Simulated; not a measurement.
## Si: molecular dynamics (part 3 of 3)

Continued. System: Si (defect cell, 17 atoms in the cell). Method: DFT PBEsol, scalar-relativistic, plane waves, PAW, PAW set soft_1, no spin polarisation; cutoff 420 eV, 2×2×2 k-mesh, Fermi–Dirac smearing of 0.05 eV. It belongs to a series of runs on one base structure; here: dynamics from the start.

Geometry of the input (Å; fractional positions):
```
0.0000  5.4300  5.4300
5.4300  0.0000  5.4300
5.4300  5.4300  0.0000
Si 0.0059  -0.0394  0.0172
Si 0.1166  0.1234  0.1371
Si -0.0333  0.0112  0.5112
Si 0.1168  0.1232  0.6232
Si 0.0065  0.5165  0.0164
Si 0.1975  0.6009  0.1009
Si 0.0060  0.5172  0.4606
Si 0.1166  0.6372  0.6234
Si 0.4892  0.0021  0.0068
Si 0.6316  0.1066  0.1310
Si 0.4894  0.0022  0.5022
Si 0.5935  0.1357  0.6356
Si 0.5798  0.4737  -0.0264
Si 0.6322  0.6310  0.1310
Si 0.4892  0.5069  0.5021
Si 0.6317  0.6311  0.6065
Si -0.0076  0.3356  0.8357
```

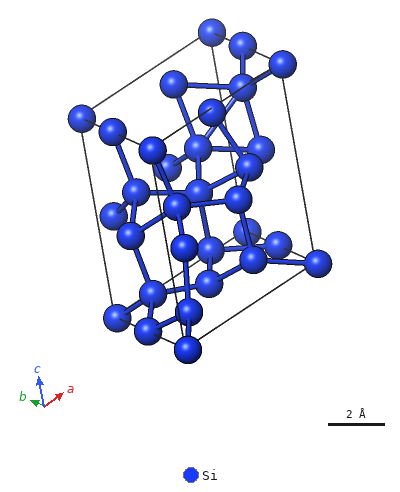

**Figure 1.** The geometry at step 114 of the log (ball-and-stick view of the cell of the calculation, seen slightly off an axis).

## Output, continued
```
  k-point 0: bands = ["-5.7867", "-3.2559", "-3.1439", "-2.9659", "-2.8311", "-2.3339", "-1.5069", "-1.2977", "-1.1189", "-1.0374", "-0.9347", "-0.8757", "-0.2886", "-0.0980", "0.0588", "3.0558", "3.3036", "3.5051", "3.8430", "4.0972", "4.1331", "4.2112", "4.9677", "4.9991", "5.2942", "5.4236", "5.5177", "5.5984", "5.7494", "6.0716", "6.2322", "6.2843", "6.4879", "6.7668", "6.9331", "7.1162", "7.3877", "7.4519", "7.6528", "7.8840", "7.9659", "8.1013", "8.4603", "8.5995", "8.7533", "9.0032", "9.1437", "9.5454", "9.7258", "9.7976", "9.8272"]
  k-point 1: bands = ["-5.2694", "-4.6084", "-3.1008", "-3.0290", "-2.6797", "-2.4748", "-2.2195", "-2.1304", "-0.5461", "-0.2277", "0.0201", "0.2329", "0.7387", "0.8860", "1.5047", "2.2835", "2.3022", "2.6129", "2.7245", "3.1648", "3.1911", "3.3855", "3.9831", "4.2784", "4.5092", "4.7943", "4.9880", "5.0773", "5.5878", "5.7194", "5.8321", "6.2276", "6.3533", "6.8964", "7.0867", "7.5386", "7.6988", "7.9581", "8.3527", "8.4513", "9.0319", "9.4630", "9.7281", "9.9659", "10.0105", "10.1458", "10.3008", "10.6318", "10.6889", "10.8227", "11.0853"]
  k-point 2: bands = ["-5.3899", "-4.2958", "-3.1382", "-2.9815", "-2.8289", "-2.5991", "-2.3889", "-2.1408", "-0.4114", "-0.1519", "0.1242", "0.2828", "0.5850", "0.9375", "1.7632", "2.2459", "2.5155", "2.6082", "2.6916", "2.9770", "3.2267", "3.3363", "3.8001", "4.1214", "4.6677", "4.8387", "5.0053", "5.0466", "5.2007", "5.7144", "5.9464", "6.0208", "6.4093", "6.9542", "7.2430", "7.6389", "7.6868", "8.0470", "8.3083", "8.4167", "9.1943", "9.5010", "9.5742", "9.7766", "9.9443", "10.3169", "10.3861", "10.5194", "10.6707", "10.8192", "11.1809"]
  k-point 7: bands = ["-5.3201", "-4.5136", "-3.1381", "-3.0577", "-2.6708", "-2.3878", "-2.3170", "-2.0106", "-0.6524", "-0.4055", "0.0215", "0.2375", "0.6355", "0.7182", "1.8207", "2.4403", "2.5338", "2.7249", "2.9424", "3.0163", "3.2239", "3.4181", "3.8772", "4.2140", "4.4480", "4.5875", "4.7603", "5.2364", "5.7495", "5.8522", "5.9661", "6.0959", "6.2452", "6.6852", "7.0339", "7.2799", "7.8591", "8.0206", "8.1995", "8.4820", "8.9340", "9.1211", "9.4710", "9.5572", "9.8955", "10.1756", "10.6006", "10.8469", "11.0661", "11.2248", "11.3486"]
--- MD trajectory: 190 steps, t = 0.0 → 380.0 fs ---
  final state: T = 705.0 K   F+E_penalty+E_count = -10559.01486530 eV   E_kin = 1.457989 eV
  conserved energy: peak-to-peak 7.579e-3 eV (4.458e-4 eV/atom) over 380.0 fs
```

## Trajectory as extended XYZ (Å, eV, eV/Å), 6 of the 191 frames kept, from step=0 to step=190
```
17
Lattice="0.0000 5.4300 5.4300 5.4300 0.0000 5.4300 5.4300 5.4300 0.0000" Properties=species:S:1:pos:R:3:forces:R:3 step=0 time_fs=0.0 energy=-10561.39406 temperature=900.0
Si   -0.1206    0.1252   -0.1817    0.0063  -0.0109  -0.0048
Si    1.4146    1.3776    1.3032   -0.0083   0.0035   0.0031
Si    2.8367    2.5952   -0.1196   -0.0215   0.0232   0.0235
Si    4.0529    4.0182    1.3036   -0.0015   0.0026   0.0020
Si    2.8935    0.1245    2.8401    0.0121  -0.0105  -0.0111
Si    3.8109    1.6205    4.3357   -0.0149   0.0169   0.0171
Si    5.3094    2.5337    2.8407    0.0063  -0.0057  -0.0115
Si    6.8446    4.0178    4.0927   -0.0084   0.0038   0.0038
Si    0.0486    2.6933    2.6680    0.0054  -0.0261  -0.0048
Si    1.2905    4.1413    4.0087    0.0143  -0.0132   0.0090
Si    2.7386    5.3841    2.6692    0.0280  -0.0056  -0.0055
Si    4.1885    6.6743    3.9596   -0.0259   0.0227   0.0222
Si    2.4285    3.0046    5.7200    0.0201  -0.0242  -0.0248
Si    4.1374    4.1437    6.8589   -0.0100  -0.0157  -0.0155
Si    5.4787    5.3827    5.4085    0.0053  -0.0048  -0.0258
Si    6.7202    6.7236    6.8568    0.0146   0.0091  -0.0133
Si    6.3600    4.4966    1.7811   -0.0218   0.0348   0.0365
17
Lattice="0.0000 5.4300 5.4300 5.4300 0.0000 5.4300 5.4300 5.4300 0.0000" Properties=species:S:1:pos:R:3:forces:R:3 step=38 time_fs=76.0 energy=-10560.22808 temperature=435.1
Si    0.0963    0.0838   -0.0298   -0.6372  -0.2596   0.5324
Si    1.7260    1.6040    1.4559   -0.1969  -0.3581  -0.3858
Si    2.6760    2.4074   -0.4903    0.7833   0.0946   0.4577
Si    3.8598    3.8772    1.0931   -0.1183   0.6090  -0.6807
Si    2.8974    0.2134    3.0797    0.2123   0.1537   0.1406
Si    4.1789    1.7911    4.4400   -0.1929  -0.9709   0.3041
Si    5.2115    2.9788    2.7827    0.4676   0.4363   0.1935
Si    6.7867    4.1849    4.3109   -0.1450  -0.0740  -0.4909
Si   -0.0325    2.7137    2.4791   -0.0443  -0.6879   0.4699
Si    1.2049    3.9122    4.0496   -0.2477  -0.2165   0.8755
Si    2.4491    5.0816    2.6002    0.9960   0.7596  -0.9118
Si    4.1844    6.3817    3.6157   -0.4476   0.7340   0.5960
Si    2.4743    2.7506    5.7106   -0.0280   0.0410   0.0343
Si    4.0120    4.2350    6.8901   -0.4300  -0.1635   0.0253
Si    5.3339    5.5404    5.5425    0.1624   0.2628  -0.2814
Si    6.5201    6.8201    7.1535    0.6446  -0.4005  -0.7432
Si    6.8542    4.4808    1.6621   -0.7782   0.0401  -0.1355
17
Lattice="0.0000 5.4300 5.4300 5.4300 0.0000 5.4300 5.4300 5.4300 0.0000" Properties=species:S:1:pos:R:3:forces:R:3 step=76 time_fs=152.0 energy=-10560.45662 temperature=755.7
Si    0.0062   -0.0536    0.0000   -0.0431   0.1710   0.5492
Si    1.5709    1.4573    1.3842   -0.1878  -0.1157   0.0344
Si    2.6314    2.7276   -0.2444    0.4267  -1.1328  -0.2451
Si    3.8420    4.0490    1.1776    0.1008   0.5462  -0.3013
Si    2.9370    0.1258    3.0781    0.2795   0.2725  -0.3697
Si    4.3591    1.5742    4.2385   -0.8356  -0.0457   0.5124
Si    5.1805    2.9703    2.6939    1.5221   0.3744   0.0660
Si    6.7552    4.3172    4.2456   -0.8506  -0.3188  -0.6198
Si    0.0239    2.6018    2.6833   -0.1199  -0.4423   0.8952
Si    1.3306    4.0165    4.1058   -0.4246  -1.6104   0.7323
Si    2.4087    5.1748    2.5857    0.5396   1.9394  -0.8499
Si    3.8757    6.5642    3.8392    0.3333   0.6534   0.3246
Si    2.7769    2.7049    5.5403   -1.0819  -0.0161   0.4601
Si    4.0898    4.0614    6.9946   -0.2343   0.1006  -0.2188
Si    5.1709    5.4507    5.5084    0.2923   0.8760   0.0343
Si    6.5241    6.8757    6.9286    0.6441  -0.3593  -0.7829
Si    6.9501    4.4386    1.5863   -0.3605  -0.8924  -0.2208
17
Lattice="0.0000 5.4300 5.4300 5.4300 0.0000 5.4300 5.4300 5.4300 0.0000" Properties=species:S:1:pos:R:3:forces:R:3 step=114 time_fs=228.0 energy=-10560.32441 temperature=881.3
Si   -0.1499    0.0045   -0.0571    0.4600  -0.2254   0.1406
Si    1.2584    1.2689    1.3615   -0.3674   0.5354   0.5242
Si    2.3628    3.0821    0.4293    0.5445  -0.7556  -0.9763
Si    3.9903    4.2761    1.5423    0.1729  -0.2231   0.1277
Si    2.7637   -0.0020    2.6438    0.3123  -0.7751  -0.0631
Si    4.0168    1.3209    4.0257    0.3435   0.2459  -0.7263
Si    5.3420    2.5836    2.5667    0.1844   0.4409   0.7997
Si    6.7583    4.1165    4.0514   -0.5260  -0.2307  -0.6888
Si    0.0926    2.4796    3.0402   -0.2803   0.8359   0.0031
Si    1.4479    4.2497    4.0168   -0.1722  -1.4207   0.4195
Si    2.6710    5.7276    2.7632    0.1052   0.6537   0.2321
Si    3.7704    7.0322    4.4697    0.2782  -0.1431  -0.6831
Si    3.0102    2.7807    5.3996   -1.7216   0.8085   0.4540
Si    4.3647    3.9283    6.9318   -0.3182   0.3655   0.3647
Si    5.2398    5.3581    5.2901    0.3196   0.6658   0.7433
Si    6.7793    6.7850    6.5390    0.0720  -0.1987  -0.2807
Si    6.7148    4.0649    1.3316    0.5931  -0.5792  -0.3905
17
Lattice="0.0000 5.4300 5.4300 5.4300 0.0000 5.4300 5.4300 5.4300 0.0000" Properties=species:S:1:pos:R:3:forces:R:3 step=152 time_fs=304.0 energy=-10559.96489 temperature=938.1
Si   -0.1632    0.2223    0.1028   -0.0580  -0.0922  -0.4878
Si    1.0768    1.5217    1.6555   -0.1657   0.8760  -1.0917
Si    2.5425    2.9443    0.3633    0.0989   0.2033   0.8766
Si    4.0495    4.3060    1.7016   -0.0242  -0.6319  -0.0580
Si    2.2729   -0.2240    2.4207    1.2350  -1.3096   0.0721
Si    3.7731    1.0216    3.8534    1.3660  -0.7498  -0.7485
Si    5.5752    2.3063    2.7547   -1.0850   0.7180   0.7963
Si    6.6718    3.9820    4.1484    0.3584  -0.9204  -0.9818
Si   -0.1819    2.9755    2.9805    0.3004   0.4646  -0.4022
Si    1.4666    4.3651    3.9912   -0.4459  -0.3468   0.7977
Si    2.8758    5.9790    3.0185    0.8306  -0.8604   0.6356
Si    4.1961    7.1857    4.6815   -0.3773   0.4999  -1.1121
Si    3.0609    2.6171    5.1845   -0.9973   1.3394   0.3288
Si    4.1217    4.0965    6.5908    0.0292   0.4787   1.1970
Si    5.5673    5.5095    5.3664   -0.0533  -0.0489   1.3117
Si    7.1529    6.7224    6.6780   -0.5263  -0.2594  -0.7937
Si    6.3751    3.5256    0.8541   -0.4855   0.6395  -0.3398
17
Lattice="0.0000 5.4300 5.4300 5.4300 0.0000 5.4300 5.4300 5.4300 0.0000" Properties=species:S:1:pos:R:3:forces:R:3 step=190 time_fs=380.0 energy=-10559.01486 temperature=705.0
Si   -0.3740    0.2660    0.2876    0.2605   0.2376  -0.6713
Si    1.2255    1.6558    1.4734   -0.4816   0.6855  -0.4631
Si    2.9274    2.7085    0.1506   -0.1675  -0.0361   0.4511
Si    3.9932    4.1191    1.8188   -0.2484  -0.0987  -1.0445
Si    1.9062   -0.3069    2.4097    1.5985  -0.8436   0.1521
Si    3.9828    0.7968    3.5451   -0.4682   0.1238   1.0212
Si    5.3145    2.6353    3.0006    0.5094  -0.8396   0.1190
Si    6.7056    3.8634    4.3988    0.1224   0.6297  -0.4151
Si    0.0681    3.4237    2.6763   -0.3347  -0.4754  -0.2626
Si    1.3806    4.6046    4.3131   -0.9431  -0.4511   0.0812
Si    3.2028    5.5923    3.4011   -0.4959   0.5546  -0.8379
Si    4.6541    7.1820    4.2235   -0.0786   0.6903   0.3052
Si    2.7578    2.6724    4.9496    0.5523  -0.3422   0.3477
Si    3.8470    4.2546    6.4150    0.0519  -0.0657   0.8305
Si    5.6811    5.5837    5.6207    0.1552   0.1699   0.6944
Si    7.2761    6.9169    7.1020   -0.5202  -0.3980  -0.2986
Si    5.8843    3.0885    0.5598    0.4881   0.4590  -0.0092
```

## Summary

```json
{"quantity": "outcome", "value": "finished"}
{"quantity": "mean temperature over the second half", "value": "817 K"}
{"quantity": "trajectory", "value": "190 steps, 380 fs"}
{"quantity": "ensemble", "value": "nvt_nose_hoover"}
{"quantity": "temperature in the input", "value": "900.0 K"}
{"quantity": "time step", "value": "2 fs"}
{"quantity": "electrons treated", "value": "68"}
{"quantity": "potential energy (free energy of the electrons) (last step)", "value": "−10559.0149 eV"}
{"quantity": "Fermi energy (last step)", "value": "7.018 eV"}
{"quantity": "largest force (length of the vector) (last step)", "value": "1.814 eV/Å"}
{"quantity": "hardware", "value": "1 thread of Arm Neoverse V1, 24 GiB of memory available, shared host"}
{"quantity": "wall time", "value": "17 min"}
{"quantity": "peak memory", "value": "0.54 GiB"}
```

## Notes

The program warns: the PAW datasets were made with another functional. The k-point mesh may be coarse for a cell of this size, so the results may not be converged. So short a trajectory is not equilibrated.
